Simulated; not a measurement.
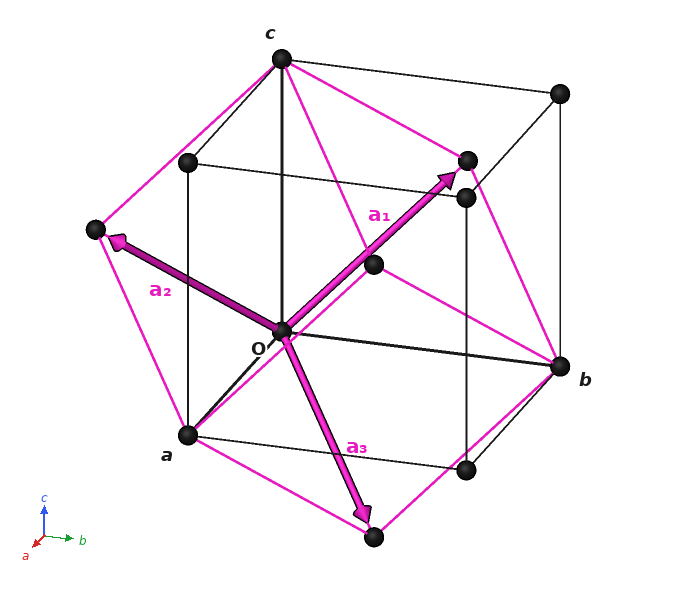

For LuCl₃, the end point of a relaxation with DFT PBE, scalar-relativistic, plane waves, PAW; the starting structure was generated, so it need not be a known form of this composition: the conventional cell (thin) and a primitive cell (coloured, vectors a₁, a₂, a₃), with the lattice points alone. Geometry calculated from the standardised cell; symmetry tolerance 0.002 Å.

a = 5.819 Å, b = 5.819 Å, c = 5.819 Å, α = 90.00°, β = 90.00°, γ = 90.00°.

**What is the centring, and how are the primitive vectors built?**

I, body-centred cubic, with lattice points at (0, 0, 0), (1/2, 1/2, 1/2). a₁ = −1/2 a + 1/2 b + 1/2 c; a₂ = 1/2 a − 1/2 b + 1/2 c; a₃ = 1/2 a + 1/2 b − 1/2 c.

**Give the primitive cell's size and content.**

Edges 5.040, 5.040, 5.040 Å; angles 109.47°, 109.47°, 109.47°; volume 98.54 Å³, 1/2 of the conventional cell; 4 of its 8 atoms.

Run time: the PBE cell relaxation behind this (4 atoms in its input) took 23 s of wall time on one thread of Arm Neoverse V1, with a peak memory of 0.39 GiB. The host was shared, so the time is rough. The program was a development build.
